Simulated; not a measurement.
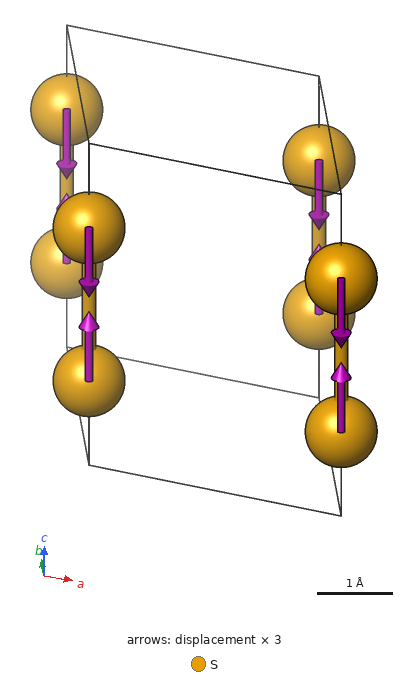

A relaxation of solid S (a generated structure, set up in P6/mmm) (coarse preliminary run). The starting structure is drawn; purple arrows show the displacements (the part carried along by the change of the cell is left out), 3 times their true length.

The picture is a ball-and-stick view of the cell of the calculation, seen from a free direction.

Level of theory: DFT PBE, scalar-relativistic, plane waves, PAW. Set-up: plane-wave cutoff 420 eV; k-point mesh 6 × 6 × 4; occupations gaussian; smearing width 0.1 eV; no spin polarisation; cell and atoms relaxed; force threshold 0.04 eV/Å; at most 70 steps.

### Describe the change and its energy.

The largest moves relative to the cell, 0.35 Å, are those of S atoms. The drawn cell changes as follows: a = b 3.758 → 3.216 Å (−14.4 %), c 4.783 → 5.450 Å (+14.0 %); the volume changes by −16.5 %. Some distances before and after: S–S 2.512 → 3.557 Å, S–S 2.271 → 1.893 Å. The space group stays P6/mmm (No. 191). After 8 accepted moves (10 points after the start) the energy has fallen by 737 meV per atom. Largest force component: 3.6 eV/Å at the start, 0.0033 eV/Å at the end. The pressure goes from −8.84 to 0.10 GPa. The line search rejected the trial step at point 2 of the run, counted from 0. The SCF was repeated once at an unchanged geometry on a basis and grid sized afresh for the cell, which shifted the energy by 0.4 meV per atom at most. Cost: 8.9 s on 1 thread of Arm Neoverse V2, on a shared host, peak memory 0.28 GiB.
